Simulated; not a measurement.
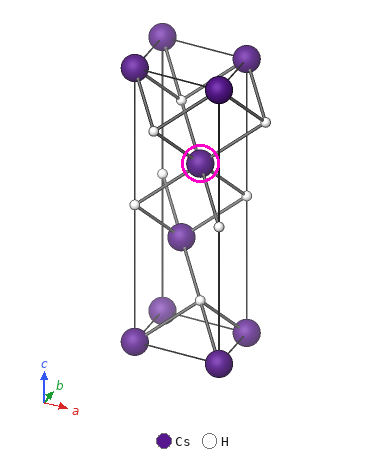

The figure gives a ball-and-stick picture of the atoms, viewed slightly off an axis. The unit cell is outlined; an atom on or near a face, edge or corner is repeated at each equivalent position. The neighbours of the ringed atom that lie outside the box are added in fainter colours.

Bonds shown: Cs–H up to 3.68 Å (cut-off distances).

Work out the formula from the picture.

Answer. CsH. The cell holds 3 Cs, 3 H, counting shared atoms by their share.

One atom is circled. What is it, and what surrounds it?

Answer. It is a caesium atom, bonded to six H in an octahedral arrangement.

What extended units do the bonds make?

Answer. The bonds build a three-dimensional framework.

Which higher symmetry does the arrangement come close to?

Answer. Strictly the space group is R-3m (No. 166, within 0.01 Å). It is a distorted form of a face-centred cubic structure, space group Fm-3m (No. 225) within 0.25 Å: rock salt (NaCl type).

The cell started as a structure based on an entry of the Crystallography Open Database. Earlier steps of the study, as a rule a relaxation of our own, may have changed the cell and positions, so they can lie some per cent off the listed ones. It went into a calculation with the program.

The run behind this (6 atoms in its input, 2 SCF iterations) needed 2.3 min of wall time on one thread of Arm Neoverse N1, with a peak memory of 0.71 GiB. Command: `dft run input.yaml --threads 1 --pin off --max-ram 2560MiB --backend cpu --events-out ev --progress --plain --runs-dir out`. The host was shared, so the time is rough. The program was a development build.
